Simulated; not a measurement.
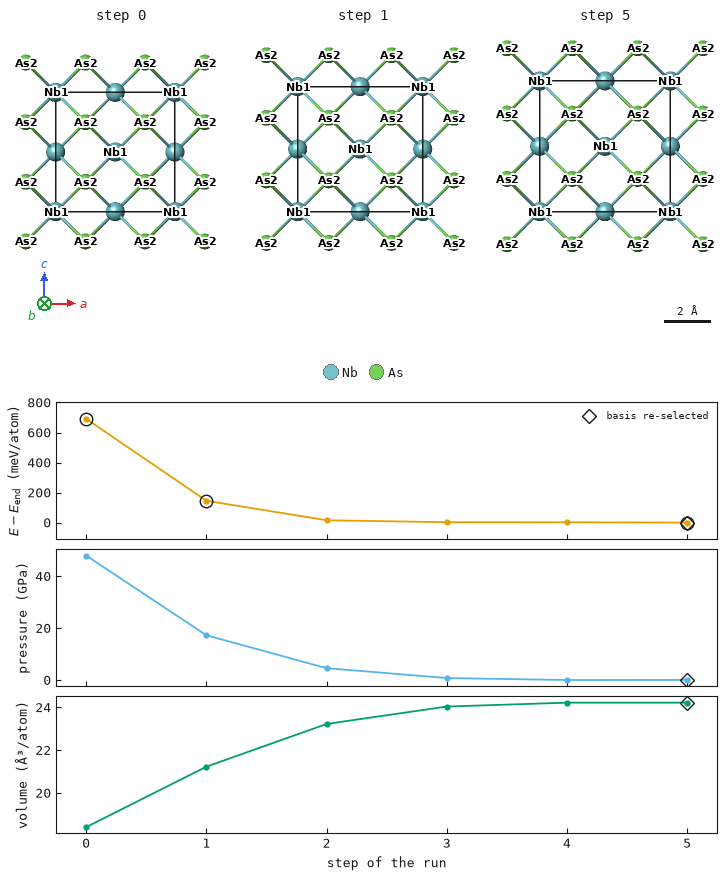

Frames of a relaxation of solid NbAs (built on the zinc blende type) (coarse preliminary run), marked on the history of the run. Style: ball-and-stick. Shown: the conventional cell (4 times the calculation's cell), along the b axis. Lengths and directions refer to the drawn axes.

Case: zinc blende type (F-43m, No. 216).

These are results of DFT r2SCAN, scalar-relativistic, plane waves, PAW, not measurements. Set-up: plane-wave cutoff 500 eV; k-point mesh 6 × 6 × 6; occupations gaussian; smearing width 0.1 eV; no spin polarisation; cell and atoms relaxed; force threshold 0.04 eV/Å; at most 70 steps.

**Describe the path.**

After 4 accepted moves (5 points after the start) the energy has fallen by 691 meV per atom. All forces vanish by symmetry, so only the cell relaxes. The pressure goes from 47.95 to 0.03 GPa. The SCF was repeated once at an unchanged geometry on a basis and grid sized afresh for the cell, which shifted the energy by 2.0 meV per atom at most. The atoms keep their places relative to the cell (all moves are under 0.005 Å). Cell: a = b = c 5.280 → 5.786 Å (+9.6 %). Volume +31.6 %. Among the contacts that change: Nb1–As2 2.286 → 2.506 Å. The space group stays F-43m (No. 216). Cost: 24 s on 1 thread of Arm Neoverse V2, on a shared host, peak memory 0.43 GiB. Energy changes below include the shifts from bases selected anew. From step 0 to 1: volume +15.3 %, energy −546 meV per atom. From step 1 to 5: volume +14.1 %, energy −145 meV per atom.
